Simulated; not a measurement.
**Geometry relaxation, with input and output: Pt$_{2}$Se (part 2 of 2)**

Pt$_{2}$Se (Pnnm, 6 atoms in the cell); DFT PBE, scalar-relativistic, plane waves, PAW, no spin polarisation; cutoff 420 eV, 4×4×6 k-mesh, Gaussian smearing of 0.1 eV. The structure was made by swapping elements on the sites of another compound; it need not be a known phase. It belongs to a series of runs on one base structure; here: marcasite type (Pnnm, No. 58).

Geometry of the input (Å; fractional positions):
```
4.8062  0.0000  0.0000
0.0000  5.8660  0.0000
0.0000  0.0000  3.6619
Pt 0.2004  0.3787  0.0000
Pt 0.7996  0.6213  0.0000
Pt 0.7004  0.1213  0.5000
Pt 0.2996  0.8787  0.5000
Se 0.0000  0.0000  0.0000
Se 0.5000  0.5000  0.5000
```

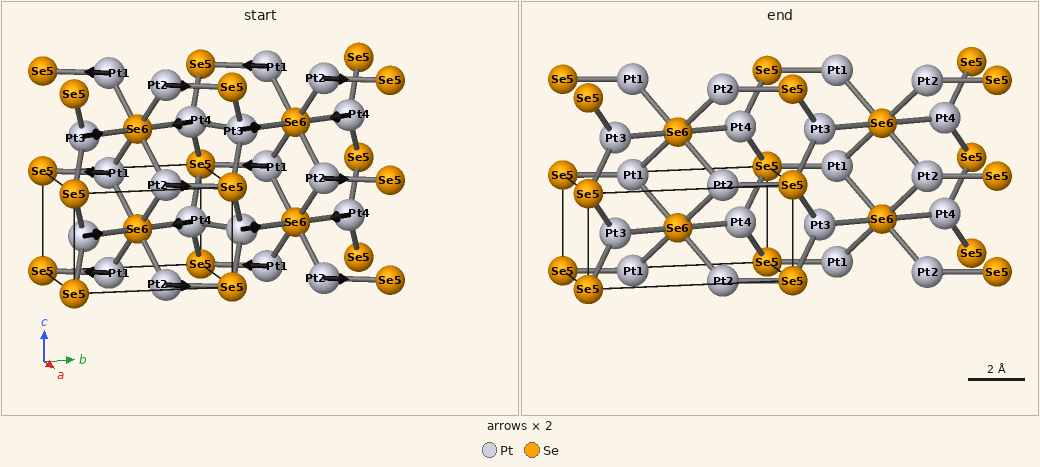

Figure 1. Before (left) and after (right) the relaxation, at one scale (ball-and-stick view of the cell of the calculation, repeated 1 × 2 × 2, seen slightly off an axis). The black arrows give the displacements (without the part carried along by the change of the cell), magnified 2 times. Over 12 geometry steps the energy falls by 550 meV per atom. Largest force component: 2 eV/Å at the start, 0.022 eV/Å at the end. The pressure goes from 27.48 to −0.14 GPa. The largest moves relative to the cell, 0.47 Å, are those of Pt1, Pt2, Pt3 and Pt4. Se stays in place. The volume changes by +0.8 %, with a 4.806 → 3.905 Å (−18.7 %), b 5.866 → 7.590 Å (+29.4 %), c 3.662 → 3.511 Å (−4.1 %). Distances before and after: Pt1–Pt2 2.395 → 2.899 Å, Pt1–Se6 2.436 → 2.610 Å, Pt1–Se5 2.421 → 2.520 Å. Among the angles that change: Pt1–Se6–Pt4 91.9° → 112.4°, Pt1–Se6–Pt3 88.1° → 67.6°, Se6–Pt2–Se6 97.5° → 84.5°. The space group stays Pnnm (No. 58). The energy change given includes the shifts at the re-selections in mid-walk, which come without any move. A last SCF at the same geometry on a re-selected plane-wave basis shifts the energy by next to nothing (0.0 meV per atom). (Atoms are counted from 1 in the order of the input.)

```
basis re-selected at this cell: Δ(F+E_penalty+E_count) = -2.393e-4 eV, ΔP = -0.006 GPa vs the last step (what re-selecting the basis moved, of the pressure what is left beyond the Pulay correction that the steps carried, after the strain that the cell walked since its last selection, with what the two solves' SCF thresholds leave and, on support functions, any second-order correction that the steps lacked; it is no measure of the basis error at this ecutwfc). The dense FFT grid was sized anew with the basis: this SCF ran on 27×54×24 points, the steps before it on 27×50×24, so part of this shift can come from that change (see relax.cell in the input reference). This SCF's stress stands 2.47e-1 GPa from its target on what of the cell is left free (relax.cell.stress_tol is 4.00e-1 GPa) and its largest allowed force component is 2.17e-2 eV/Å (relax.f_tol is 4.00e-2 eV/Å): within both
SCF converged after 6 iterations
Free energy (F): -61029.569737 eV
Harris-Foulkes:  -61029.569737 eV  (|F-HF|=7.28e-12)
Internal energy: -61029.550370 eV  (E = F + TS)
E sigma→0 (E₀):  -61029.560054 eV
Entropy (-TS):   -0.019368 eV (-3.228 meV/atom)
Fermi energy:    17.891165 eV
--- Per-component energies (eV) ---
  E_band       = -1389.289852
  E_kinetic    = 2788.617056
  E_local      = -10824.230706  (includes V_loc(G=0)·N_el)
  E_nonlocal   = -381.325691
  E_hartree    = 4580.412064
  E_xc         = -1253.814869
  E_vxc        = -1405.606505  (∫ρ·V_xc dr)
  E_paw        = -41645.390985  (= ΣΔE_a)
  E_vpaw       = -727.567737  (= ΣTr[D̂ρ^β])
  E_aug_tail   = -0.000376  (compensation charges beyond the density's cutoff)
  E_ewald      = -14293.816863
  E_smearing   = -0.019368  (= −TS)
  E_closure    = -0.000000  (closes the sum)
  Σ components = -61029.569737   (vs F -61029.569737, Δ=0.00e0)
--- Forces (eV/Å), atoms counted from 1 ---
  atom   1  Pt    -0.00419038    -0.02172151     0.00000000
  atom   2  Pt     0.00419038     0.02172151     0.00000000
  atom   3  Pt    -0.00419038     0.02172151     0.00000000
  atom   4  Pt     0.00419038    -0.02172151     0.00000000
  atom   5  Se     0.00000000     0.00000000     0.00000000
  atom   6  Se    -0.00000000    -0.00000000     0.00000000
  max |Σ_I F_I| component: 3.47e-18 eV/Å
--- Stress (GPa, compression-positive) ---
       -0.075894      -0.000000      -0.000000
       -0.000000      -0.246679      -0.000000
       -0.000000      -0.000000      -0.091504
  P = ⅓ Tr σ = -0.1380 GPa (-1.380 kbar)
--- Band table (eV; the first three rows and the last of 36) ---
  k-point 0: bands = ["-80.2488", "-80.2459", "-80.2342", "-80.2314", "-34.6773", "-34.6707", "-34.6440", "-34.6319", "-34.4930", "-34.4874", "-34.4767", "-34.4299", "-34.3757", "-34.3701", "-34.3427", "-34.3168", "-31.3361", "-31.3347", "-31.3296", "-31.3285", "-31.3236", "-31.3221", "-31.3046", "-31.3044", "-31.3037", "-31.3034", "2.4849", "3.2414", "9.4599", "11.1588", "12.2585", "12.5298", "12.9059", "13.3183", "13.4906", "13.8303", "13.9929", "14.1228", "14.2825", "14.3264", "14.7560", "14.7901", "15.0774", "15.2364", "15.5651", "15.7738", "15.7766", "15.8636", "16.3849", "17.1450", "17.6679", "17.8887", "18.6510", "18.8320", "19.8358", "19.8823", "22.5052", "22.5561", "23.2933", "24.7187", "25.1535", "25.5280", "27.2077"]
  k-point 1: bands = ["-80.2477", "-80.2449", "-80.2352", "-80.2323", "-34.6776", "-34.6724", "-34.6440", "-34.6336", "-34.4902", "-34.4836", "-34.4644", "-34.4207", "-34.3866", "-34.3805", "-34.3511", "-34.3242", "-31.3359", "-31.3346", "-31.3296", "-31.3286", "-31.3234", "-31.3221", "-31.3044", "-31.3043", "-31.3037", "-31.3034", "2.6800", "3.3430", "9.8077", "11.2671", "11.6673", "12.5123", "12.5182", "12.7724", "13.6060", "13.8213", "14.1385", "14.2845", "14.3921", "14.5915", "14.6646", "14.7021", "14.8202", "14.8843", "15.5172", "15.5893", "16.2163", "16.2332", "16.6625", "17.1602", "17.4200", "17.9174", "18.7060", "19.0490", "19.4955", "19.7983", "23.1442", "23.4197", "23.8704", "24.2014", "25.2690", "25.9567", "26.2888"]
  k-point 2: bands = ["-80.2450", "-80.2421", "-80.2377", "-80.2348", "-34.6784", "-34.6761", "-34.6437", "-34.6378", "-34.4743", "-34.4680", "-34.4383", "-34.4137", "-34.4071", "-34.3986", "-34.3744", "-34.3442", "-31.3353", "-31.3346", "-31.3294", "-31.3288", "-31.3231", "-31.3223", "-31.3039", "-31.3039", "-31.3037", "-31.3036", "3.1458", "3.5397", "10.6508", "10.6612", "11.1737", "11.4432", "12.4625", "12.9714", "13.2957", "13.6587", "13.8520", "14.0874", "14.3048", "14.7243", "14.8722", "14.9763", "15.3474", "15.4115", "15.5741", "15.8347", "16.4759", "16.5293", "16.6958", "16.7763", "16.8047", "18.3577", "18.5525", "18.8574", "18.9660", "21.7539", "21.8790", "22.9742", "23.4036", "25.1153", "26.0231", "26.1275", "26.1784"]
  k-point 35: bands = ["-80.2412", "-80.2412", "-80.2384", "-80.2384", "-34.6704", "-34.6704", "-34.6438", "-34.6438", "-34.5096", "-34.5096", "-34.4847", "-34.4847", "-34.3496", "-34.3496", "-34.3301", "-34.3301", "-31.3347", "-31.3347", "-31.3291", "-31.3291", "-31.3226", "-31.3226", "-31.3038", "-31.3038", "-31.3034", "-31.3034", "3.7046", "3.7046", "10.9392", "10.9392", "11.2808", "11.2808", "11.7795", "11.7795", "14.3257", "14.3257", "14.3861", "14.3861", "14.6472", "14.6472", "14.6985", "14.6985", "15.9256", "15.9256", "15.9616", "15.9616", "16.2564", "16.2564", "16.2960", "16.2960", "17.4450", "17.4450", "18.1215", "18.1215", "19.2682", "19.2682", "22.1422", "22.1422", "22.6839", "22.6839", "23.1270", "23.1270", "29.4192"]
--- Relaxed structure (13 steps of the walk, 13 accepted, 2 SCFs on fresh bases) ---
  F+E_penalty+E_count = -61029.56973736 eV   max|allowed force component| = 2.172e-2 eV/Å   (the final SCF, on the basis selected at the relaxed cell)
  cell:  # Å, volume = 104.0571 Å³
    - [3.9054003064954315, 0.0, 0.0]
    - [0.0, 7.5895420165527225, 0.0]
    - [0.0, 0.0, 3.510675672777479]
  atoms:
    - { symbol: Pt, position: [0.14318641687635597, 0.3237768997730935, 0.0] }
    - { symbol: Pt, position: [0.856813583123644, 0.6762231002269062, 0.0] }
    - { symbol: Pt, position: [0.6431864168763559, 0.17622310022690635, 0.49999999999999994] }
    - { symbol: Pt, position: [0.356813583123644, 0.8237768997730938, 0.49999999999999994] }
    - { symbol: Se, position: [-3.007774452335404e-20, 2.4643944863765417e-19, 0.0] }
    - { symbol: Se, position: [0.49999999999999994, 0.5, 0.49999999999999994] }
```

Trajectory as extended XYZ (Å, eV, eV/Å), 15 frames, from step=1 to step=15:
```
6
Lattice="4.8062 0.0000 0.0000 0.0000 5.8660 0.0000 0.0000 0.0000 3.6619" Properties=species:S:1:pos:R:3:forces:R:3 step=1 energy=-61026.26665 pressure_GPa=27.48
Pt    0.9632    2.2214    0.0000    1.6381  -2.0394   0.0000
Pt    3.8431    3.6445    0.0000   -1.6381   2.0394   0.0000
Pt    3.3663    0.7115    1.8310    1.6381   2.0394   0.0000
Pt    1.4399    5.1544    1.8310   -1.6381  -2.0394   0.0000
Se    0.0000    0.0000    0.0000    0.0000   0.0000   0.0000
Se    2.4031    2.9330    1.8310    0.0000   0.0000   0.0000
6
Lattice="4.9757 0.0000 0.0000 0.0000 6.1518 0.0000 0.0000 0.0000 3.7933" Properties=species:S:1:pos:R:3:forces:R:3 step=2 energy=-61027.74873 pressure_GPa=2.28
Pt    1.0397    2.2551    0.0000   -0.0769  -0.3355   0.0000
Pt    3.9360    3.8967    0.0000    0.0769   0.3355   0.0000
Pt    3.5275    0.8208    1.8966   -0.0769   0.3355   0.0000
Pt    1.4482    5.3310    1.8966    0.0769  -0.3355   0.0000
Se    0.0000    0.0000    0.0000    0.0000   0.0000   0.0000
Se    2.4879    3.0759    1.8966    0.0000   0.0000   0.0000
6
Lattice="4.7414 0.0000 0.0000 0.0000 6.4261 0.0000 0.0000 0.0000 3.8387" Properties=species:S:1:pos:R:3:forces:R:3 step=3 energy=-61028.06567 pressure_GPa=-0.84
Pt    0.9775    2.2864    0.0000   -0.1771  -0.1937   0.0000
Pt    3.7638    4.1397    0.0000    0.1771   0.1937   0.0000
Pt    3.3482    0.9267    1.9193   -0.1771   0.1937   0.0000
Pt    1.3931    5.4994    1.9193    0.1771  -0.1937   0.0000
Se    0.0000    0.0000    0.0000    0.0000   0.0000   0.0000
Se    2.3707    3.2130    1.9193    0.0000   0.0000   0.0000
6
Lattice="4.5068 0.0000 0.0000 0.0000 6.6758 0.0000 0.0000 0.0000 3.8509" Properties=species:S:1:pos:R:3:forces:R:3 step=4 energy=-61028.36344 pressure_GPa=-2.55
Pt    0.9082    2.3155    0.0000   -0.2261  -0.1188   0.0000
Pt    3.5986    4.3602    0.0000    0.2261   0.1188   0.0000
Pt    3.1616    1.0223    1.9255   -0.2261   0.1188   0.0000
Pt    1.3452    5.6534    1.9255    0.2261  -0.1188   0.0000
Se    0.0000    0.0000    0.0000    0.0000   0.0000   0.0000
Se    2.2534    3.3379    1.9255    0.0000   0.0000   0.0000
6
Lattice="4.2827 0.0000 0.0000 0.0000 6.9274 0.0000 0.0000 0.0000 3.8399" Properties=species:S:1:pos:R:3:forces:R:3 step=5 energy=-61028.66889 pressure_GPa=-4.23
Pt    0.8325    2.3487    0.0000   -0.2950  -0.1298   0.0000
Pt    3.4502    4.5787    0.0000    0.2950   0.1298   0.0000
Pt    2.9739    1.1150    1.9200   -0.2950   0.1298   0.0000
Pt    1.3088    5.8124    1.9200    0.2950  -0.1298   0.0000
Se    0.0000    0.0000    0.0000    0.0000   0.0000   0.0000
Se    2.1414    3.4637    1.9200    0.0000   0.0000   0.0000
6
Lattice="4.0523 0.0000 0.0000 0.0000 7.1380 0.0000 0.0000 0.0000 3.7766" Properties=species:S:1:pos:R:3:forces:R:3 step=6 energy=-61029.00190 pressure_GPa=-3.13
Pt    0.7483    2.3710    0.0000   -0.3489  -0.2548   0.0000
Pt    3.3041    4.7669    0.0000    0.3489   0.2548   0.0000
Pt    2.7744    1.1980    1.8883   -0.3489   0.2548   0.0000
Pt    1.2779    5.9400    1.8883    0.3489  -0.2548   0.0000
Se    0.0000    0.0000    0.0000    0.0000   0.0000   0.0000
Se    2.0262    3.5690    1.8883    0.0000   0.0000   0.0000
6
Lattice="3.8183 0.0000 0.0000 0.0000 7.4075 0.0000 0.0000 0.0000 3.6573" Properties=species:S:1:pos:R:3:forces:R:3 step=7 energy=-61029.20909 pressure_GPa=-0.54
Pt    0.6369    2.3859    0.0000   -0.2490   0.0788   0.0000
Pt    3.1814    5.0217    0.0000    0.2490  -0.0788   0.0000
Pt    2.5461    1.3179    1.8286   -0.2490  -0.0788   0.0000
Pt    1.2722    6.0896    1.8286    0.2490   0.0788   0.0000
Se    0.0000    0.0000    0.0000    0.0000   0.0000   0.0000
Se    1.9091    3.7038    1.8286    0.0000   0.0000   0.0000
6
Lattice="3.8931 0.0000 0.0000 0.0000 7.3618 0.0000 0.0000 0.0000 3.5703" Properties=species:S:1:pos:R:3:forces:R:3 step=8 energy=-61029.28208 pressure_GPa=0.88
Pt    0.5406    2.3975    0.0000    0.1094  -0.0188   0.0000
Pt    3.3525    4.9643    0.0000   -0.1094   0.0188   0.0000
Pt    2.4871    1.2834    1.7851    0.1094   0.0188   0.0000
Pt    1.4060    6.0784    1.7851   -0.1094  -0.0188   0.0000
Se    0.0000    0.0000    0.0000    0.0000   0.0000   0.0000
Se    1.9466    3.6809    1.7851    0.0000   0.0000   0.0000
6
Lattice="3.9985 0.0000 0.0000 0.0000 7.3250 0.0000 0.0000 0.0000 3.5401" Properties=species:S:1:pos:R:3:forces:R:3 step=9 energy=-61029.30182 pressure_GPa=-0.19
Pt    0.5884    2.3828    0.0000   -0.0179   0.0445   0.0000
Pt    3.4101    4.9422    0.0000    0.0179  -0.0445   0.0000
Pt    2.5876    1.2797    1.7701   -0.0179  -0.0445   0.0000
Pt    1.4108    6.0453    1.7701    0.0179   0.0445   0.0000
Se    0.0000    0.0000    0.0000    0.0000   0.0000   0.0000
Se    1.9992    3.6625    1.7701    0.0000   0.0000   0.0000
6
Lattice="4.0095 0.0000 0.0000 0.0000 7.3422 0.0000 0.0000 0.0000 3.5130" Properties=species:S:1:pos:R:3:forces:R:3 step=10 energy=-61029.30402 pressure_GPa=-0.21
Pt    0.5781    2.3907    0.0000    0.0083   0.0140   0.0000
Pt    3.4314    4.9515    0.0000   -0.0083  -0.0140   0.0000
Pt    2.5828    1.2804    1.7565    0.0083  -0.0140   0.0000
Pt    1.4267    6.0618    1.7565   -0.0083   0.0140   0.0000
Se    0.0000    0.0000    0.0000    0.0000   0.0000   0.0000
Se    2.0047    3.6711    1.7565    0.0000   0.0000   0.0000
6
Lattice="4.0095 0.0000 0.0000 0.0000 7.3422 0.0000 0.0000 0.0000 3.5130" Properties=species:S:1:pos:R:3:forces:R:3 step=11 energy=-61029.49614 pressure_GPa=2.56
Pt    0.5781    2.3907    0.0000    0.0298   0.0438   0.0000
Pt    3.4314    4.9515    0.0000   -0.0298  -0.0438   0.0000
Pt    2.5828    1.2804    1.7565    0.0298  -0.0438   0.0000
Pt    1.4267    6.0618    1.7565   -0.0298   0.0438   0.0000
Se    0.0000    0.0000    0.0000    0.0000   0.0000   0.0000
Se    2.0047    3.6711    1.7565    0.0000   0.0000   0.0000
6
Lattice="3.9357 0.0000 0.0000 0.0000 7.5373 0.0000 0.0000 0.0000 3.5406" Properties=species:S:1:pos:R:3:forces:R:3 step=12 energy=-61029.55954 pressure_GPa=-1.03
Pt    0.5629    2.4364    0.0000    0.0461   0.0562   0.0000
Pt    3.3728    5.1009    0.0000   -0.0461  -0.0562   0.0000
Pt    2.5308    1.3322    1.7703    0.0461  -0.0562   0.0000
Pt    1.4049    6.2051    1.7703   -0.0461   0.0562   0.0000
Se    0.0000    0.0000    0.0000    0.0000   0.0000   0.0000
Se    1.9679    3.7686    1.7703    0.0000   0.0000   0.0000
6
Lattice="3.8933 0.0000 0.0000 0.0000 7.5887 0.0000 0.0000 0.0000 3.5054" Properties=species:S:1:pos:R:3:forces:R:3 step=13 energy=-61029.56858 pressure_GPa=0.65
Pt    0.5589    2.4516    0.0000   -0.0111   0.0329   0.0000
Pt    3.3344    5.1370    0.0000    0.0111  -0.0329   0.0000
Pt    2.5055    1.3427    1.7527   -0.0111  -0.0329   0.0000
Pt    1.3878    6.2460    1.7527    0.0111   0.0329   0.0000
Se    0.0000    0.0000    0.0000    0.0000   0.0000   0.0000
Se    1.9466    3.7943    1.7527    0.0000   0.0000   0.0000
6
Lattice="3.9054 0.0000 0.0000 0.0000 7.5895 0.0000 0.0000 0.0000 3.5107" Properties=species:S:1:pos:R:3:forces:R:3 step=14 energy=-61029.56950 pressure_GPa=-0.13
Pt    0.5592    2.4573    0.0000   -0.0042  -0.0218   0.0000
Pt    3.3462    5.1322    0.0000    0.0042   0.0218   0.0000
Pt    2.5119    1.3375    1.7553   -0.0042   0.0218   0.0000
Pt    1.3935    6.2521    1.7553    0.0042  -0.0218   0.0000
Se    0.0000    0.0000    0.0000    0.0000   0.0000   0.0000
Se    1.9527    3.7948    1.7553    0.0000   0.0000   0.0000
6
Lattice="3.9054 0.0000 0.0000 0.0000 7.5895 0.0000 0.0000 0.0000 3.5107" Properties=species:S:1:pos:R:3:forces:R:3 step=15 energy=-61029.56974 pressure_GPa=-0.14
Pt    0.5592    2.4573    0.0000   -0.0042  -0.0217   0.0000
Pt    3.3462    5.1322    0.0000    0.0042   0.0217   0.0000
Pt    2.5119    1.3375    1.7553   -0.0042   0.0217   0.0000
Pt    1.3935    6.2521    1.7553    0.0042  -0.0217   0.0000
Se    0.0000    0.0000    0.0000    0.0000   0.0000   0.0000
Se    1.9527    3.7948    1.7553    0.0000   0.0000   0.0000
```

Summary:

```json
{"quantity": "outcome", "value": "converged"}
{"quantity": "space group (tolerance 0.01 Å)", "value": "Pnnm (58)"}
{"quantity": "electrons treated", "value": "104"}
{"quantity": "free energy", "value": "−61029.5697 eV"}
{"quantity": "Fermi energy", "value": "17.891 eV"}
{"quantity": "gap on the k-point mesh", "value": "none (metallic)"}
{"quantity": "pressure", "value": "−0.14 GPa"}
{"quantity": "final volume", "value": "104.06 Å³"}
{"quantity": "largest force (length of the vector) at the end", "value": "0.022 eV/Å"}
{"quantity": "final cell", "value": "a = 3.905 Å, b = 7.590 Å, c = 3.511 Å, α = 90.00°, β = 90.00°, γ = 90.00°"}
{"quantity": "hardware", "value": "1 thread of Intel Xeon @ 2.50GHz (Skylake/Cascade Lake), 192 GiB of memory available, shared host"}
{"quantity": "wall time", "value": "4.8 min"}
{"quantity": "peak memory", "value": "0.55 GiB"}
```

Remarks:

Spin–orbit coupling is left out, which matters for Pt.
